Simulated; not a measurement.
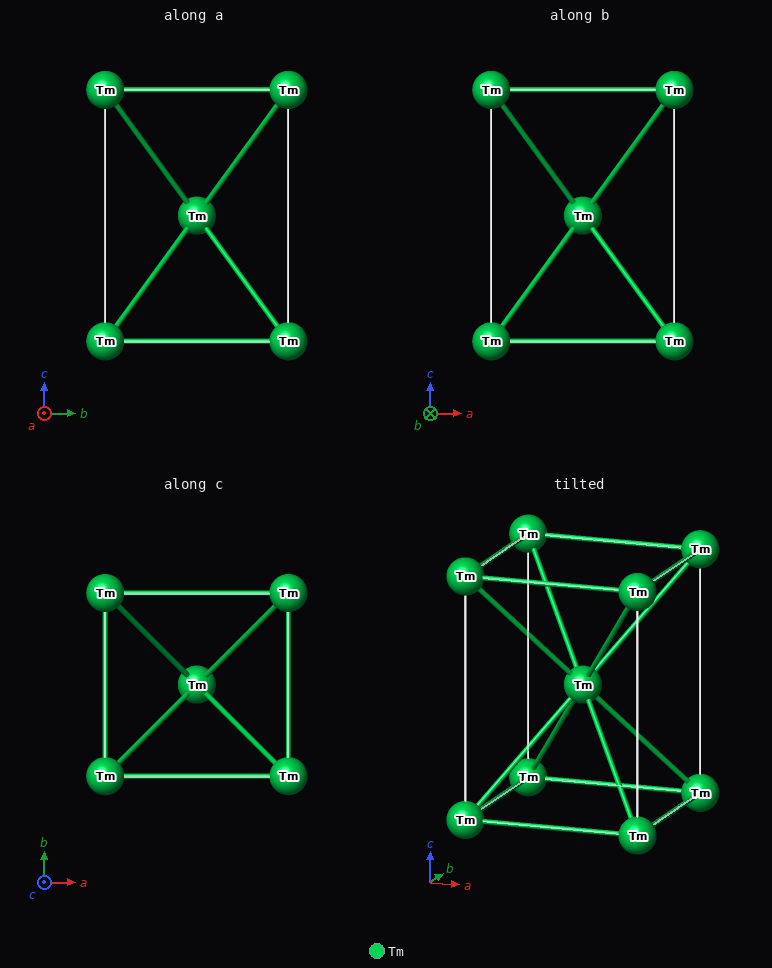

An orthographic ball-and-stick view of the structure, along the a axis, along the b axis, along the c axis and slightly off an axis. The lines enclose the conventional unit cell; boundary atoms appear with their images.

Lattice parameters: a = 3.783 Å, b = 3.783 Å, c = 5.195 Å, α = 90.00°, β = 90.00°, γ = 90.00°. Put a along x and b in the xy plane.

Q: Convert the drawing into a POSCAR file.

A:
```
Tm
1.0
     3.783    0.000    0.000
     0.000    3.783    0.000
     0.000    0.000    5.195
Tm
2
Direct
  0.0000 0.0000 0.0000
  0.5000 0.5000 0.5000
```

The model was built from a structure type filled with this element by a generator (whether the element takes this form wasn't checked). The cell was then strained or its atoms displaced on purpose. It was run through an electronic-structure code as a DFT input.

Cost: the run behind this took 3.7 min on one thread (processor not recorded). The command was `dft run input.yaml --threads 1 --pin off --max-ram 3072MiB --backend cpu --events-out ev --progress --plain --runs-dir out`. The program was a development build.
